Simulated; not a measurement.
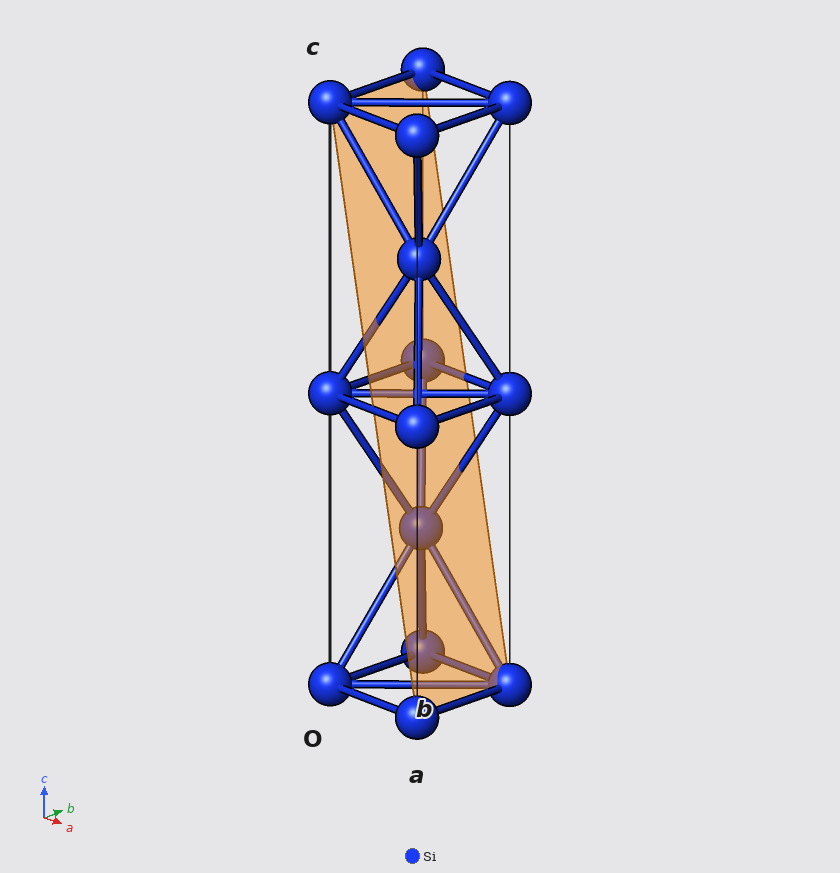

Crystal: Si, the geometry relaxed with DFT, revPBE, plane waves (420 eV) with PAW, scalar-relativistic; the starting structure was generated, so it need not be a known form of this composition. Every member of one family of equally spaced planes, hx + ky + lz = a whole number, that cuts the unit cell is shaded (one member passes through the origin O, touching the cell only at an edge or corner). The drawing is computed from the coordinates (standard cell, symmetry found to 0.002 Å).

a = 2.728 Å, b = 2.728 Å, c = 9.048 Å, α = 90.00°, β = 90.00°, γ = 120.00°.

> Which (hkl) family is drawn?

(1 0 1), in four indices (1 0 −1 1); the opposite sign names the same planes. The member next to the origin meets the axes a at 1, b never, c at 1.

> What is the spacing?

d = 2.285 Å.

> Which atoms of the cell lie in these planes (within 0.03 Å)?

1 of the 4 Si.

Timing: the revPBE relaxation behind this (4 atoms in its input) took 7.1 s of wall time on 2 threads of Arm Neoverse V2. The host was shared, and the program was a development build.
